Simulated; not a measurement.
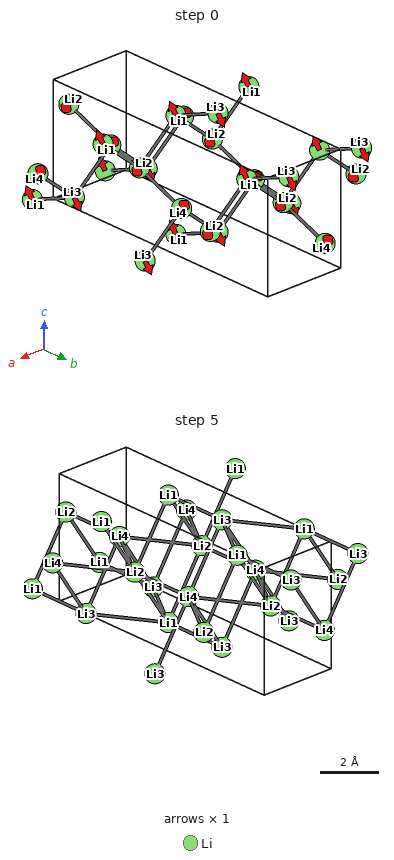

The structure of crystalline Li (built on the black phosphorus_64 type) (coarse preliminary run) before (top) and after (bottom) a relaxation, at one scale. The red arrows give the displacements (the part carried along by the change of the cell is left out), at their true length.

Style: ball-and-stick. Shown: the conventional cell (2 times the calculation's cell), from a free direction. Lengths and directions refer to the drawn axes.

Case: black phosphorus type (Cmce, No. 64).

Theory: DFT PBEsol, scalar-relativistic, plane waves, PAW.

Input file:
```yaml
crystal:
  lattice:
    - [1.7183423735, -5.4509350216, 0.0]
    - [1.7183423735, 5.4509350216, 0.0]
    - [0.0, 0.0, 4.5476372181]
  atoms:
    - { symbol: Li, position: [0.098, 0.902, 0.91] }
    - { symbol: Li, position: [0.598, 0.402, 0.59] }
    - { symbol: Li, position: [0.902, 0.098, 0.09] }
    - { symbol: Li, position: [0.402, 0.598, 0.41] }
basis:
  ecutwfc: 420
kpoints:
  mp_grid: { grid: [6, 6, 4] }
hamiltonian:
  xc: pbesol
scf:
  occupations: { method: gaussian, width: 0.1 }
  lower_state_search: "off"
output:
  forces: true
  stress: true
  eigenvalues: true
relax:
  adjacent_minimum: "off"
  f_tol: 0.04
  max_steps: 70
  cell: { stress_tol: 0.4 }
```

> Describe what moved and what it gained.

The energy falls by 443 meV per atom in 4 accepted moves (5 points after the start). Largest force component: 1.3 eV/Å at the start, 0.008 eV/Å at the end. Pressure: 2.28 GPa at the start and 0.18 GPa at the end. The SCF was repeated once at an unchanged geometry on a basis and grid sized afresh for the cell, which shifted the energy by less than 0.05 meV per atom at most. The largest moves relative to the cell, 0.56 Å, are those of Li1, Li2, Li3 and Li4. Li1 goes along [0 −1 3]. Cell: a 3.437 → 3.161 Å (−8.0 %), b 10.902 → 10.417 Å (−4.5 %), c 4.548 → 4.875 Å (+7.2 %). Volume −5.8 %. Among the contacts that change: Li1–Li3 3.822 → 2.941 Å, Li1–Li2 2.252 → 2.908 Å, Li1–Li2 (another image) 3.538 → 2.901 Å, Li1–Li3 (another image) 2.288 → 2.728 Å. New near contacts form: Li1–Li2 (3.54 → 2.90 Å), Li1–Li3 (3.82 → 2.94 Å), Li2–Li4 (3.82 → 2.94 Å), Li3–Li4 (3.54 → 2.90 Å). Among the angles between lasting bonds that change: Li2–Li1–Li2 99.5° → 65.8°, Li2–Li1–Li3 103.4° → 89.9°. The space group (tolerance 0.01 Å) goes from Cmce (No. 64) to Fmmm (No. 69). The run took about 5 core-seconds on a shared host.
